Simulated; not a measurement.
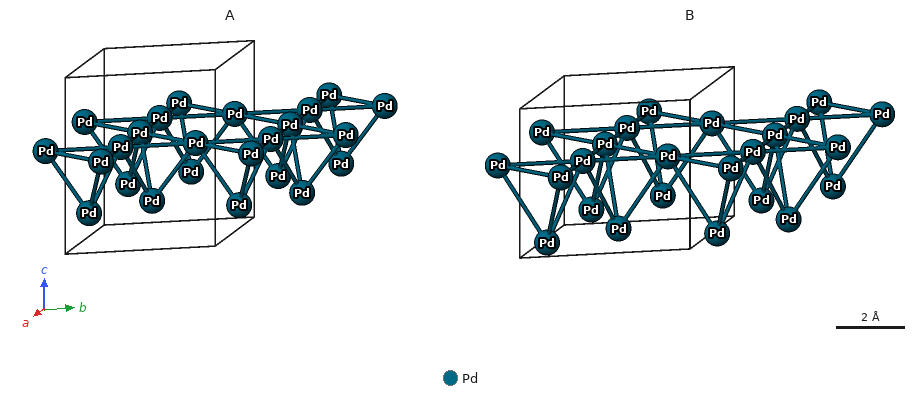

Two geometries of solid Pd (built on the random type) (coarse preliminary run), drawn at one scale. One is the start of a relaxation, the other its converged end. Style: ball-and-stick. Shown: the cell of the calculation, repeated 2 × 2 × 1 with one cell outlined, slightly off an axis.

All numbers below come from DFT PBE, scalar-relativistic, plane waves, PAW. Settings: plane-wave cutoff 420 eV; k-point mesh 6 × 6 × 4; occupations gaussian; smearing width 0.1 eV; no spin polarisation; cell and atoms relaxed; force threshold 0.04 eV/Å; at most 70 steps.

Which geometry has the lower energy?

Structure B is the relaxed one. Case: random cell with space group P6mm (No. 183). The energy falls by 1941 meV per atom in 8 accepted moves (11 points after the start). The largest force component goes from 13 to 0.00015 eV/Å. The pressure goes from 65.74 to 0.24 GPa. The line search rejected the trial step at point 9 of the run, counted from 0. The SCF was repeated twice at an unchanged geometry on a basis and grid sized afresh for the cell, which shifted the energy by 9.3 meV per atom at most. The largest moves relative to the cell, 0.43 Å, are those of Pd atoms. The volume changes by +8.7 %, with a = b 4.591 → 5.204 Å (+13.4 %), c 5.301 → 4.483 Å (−15.4 %). Near-neighbour distances that change, for instance: Pd–Pd 3.744 → 2.698 Å, Pd–Pd 2.235 → 2.698 Å, Pd–Pd 2.650 → 3.004 Å, Pd–Pd 2.295 → 2.602 Å. New bonds form: Pd–Pd (3.74 → 2.70 Å). Bond angles that change, for instance: Pd–Pd–Pd 72.7° → 67.7°, Pd–Pd–Pd 61.8° → 57.6°, Pd–Pd–Pd 59.1° → 61.2°. The space group (tolerance 0.01 Å) goes from P6mm (No. 183) to P6/mmm (No. 191).

Run time: the PBE cell relaxation behind this (5 atoms in its input) took 2.7 min (wall time) on one thread (processor not recorded). The program was a development build.
